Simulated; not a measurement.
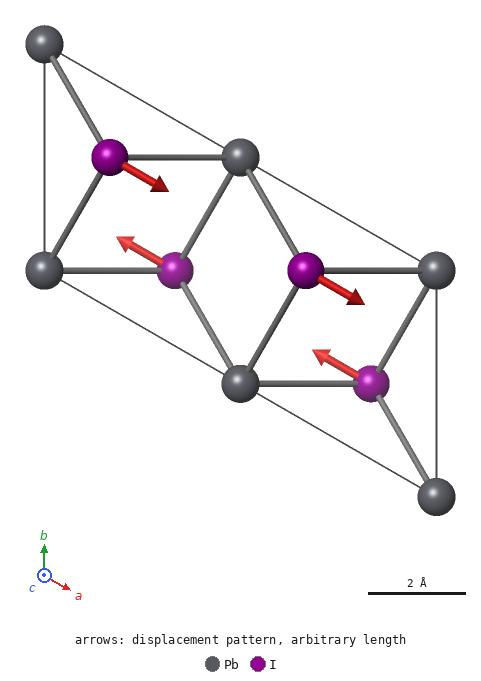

Phonons of a free-standing layer of PbI₂ (a generated structure), space group P-3m1 (No. 164), at the zone centre. The optical levels lie at 53 (×2), 70 (×2), 83, 115 cm⁻¹. One mode is drawn. The red arrows give the relative displacements of the atoms. Style: ball-and-stick. Shown: the 2 × 1 repeat of the cell, outlined in the plane, without the vacuum, along the c axis.

The calculation used DFT PBE, scalar-relativistic, plane waves, PAW. Set-up: plane-wave cutoff 420 eV; k-point mesh 6 × 6 × 1; occupations fixed; no spin polarisation.

Frequencies are those without the non-analytic (LO–TO) term.

**Which of these frequencies is the drawn mode's?**

The level at 70 cm⁻¹. This is the E_g mode (doubly degenerate; one member of the set is drawn), optical level 2 of 4, counted from below, Raman-active by symmetry. The Pb atoms stay at rest; all motion is along a of the drawn cell; atoms of one kind move against one another, with no net shift of their sublattice.

Time and hardware: the PBE phonon run behind this needed 15 min on one thread of Arm Neoverse V1, with a peak memory of 1.5 GiB. The command was `dft run input.yaml --threads 1 --pin off --max-ram 2048MiB --backend cpu --events-out ev --progress --plain --runs-dir out`. The host was shared, so the time is rough. The program was a development build.
